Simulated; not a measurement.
System: KF.

Computed with an electronic-structure code: a formula put on the sites of a structure type, uncorrected energy per atom over the elements' standard states (H N O F Cl as gases), plane-wave PAW DFT, cell and atoms relaxed at 0 K and 0 GPa, spin start parallel or as listed, metals to 4 meV/atom. Level: PBE, no spin polarisation.

| setting | value |
| --- | --- |
| wave cutoff | 420 eV |

The names give the starting types; a cell can relax into another structure.

Predict the formation energy of each starting structure type. The cases: AuCd (B19); HCl type; CaSi type; litharge type.

The same space group, volume and energy are reached by AuCd (B19) and litharge type (No. 221). The lowest is HCl type, at −2.713 eV/atom; the next, CaSi type, is 0.069 eV/atom higher.

```json
{"starting structure type": "AuCd (B19)", "formation energy (eV/atom)": "-2.610", "volume per atom (Å³)": "17.29", "final space group number": "221"}
{"starting structure type": "HCl type", "formation energy (eV/atom)": "-2.713", "volume per atom (Å³)": "19.91", "final space group number": "225"}
{"starting structure type": "CaSi type", "formation energy (eV/atom)": "-2.644", "volume per atom (Å³)": "19.66", "final space group number": "63"}
{"starting structure type": "litharge type", "formation energy (eV/atom)": "-2.610", "volume per atom (Å³)": "17.29", "final space group number": "221"}
```

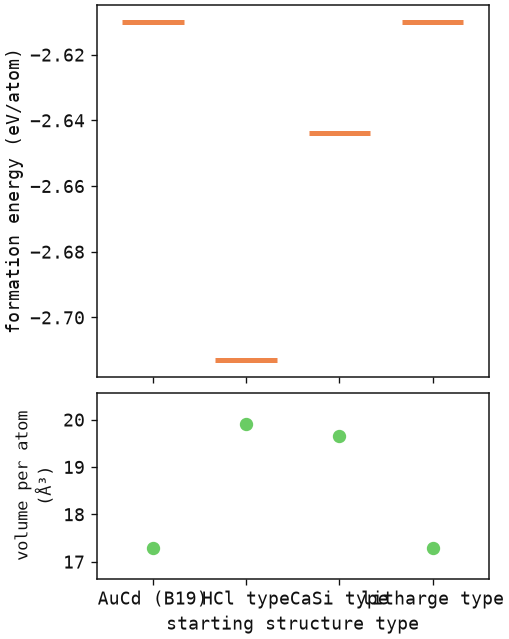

Run times: 4 timed runs behind this (PBE cell relaxation; inputs of 2 to 4 atoms) needed 3.3 to 58 s of wall time each, on one thread of Arm Neoverse V1. Launch command: `dft run input.yaml --threads 1 --pin off --max-ram 2560MiB --backend cpu --events-out ev --progress --plain --runs-dir out`. The hosts were shared with other jobs. The program was a development build.
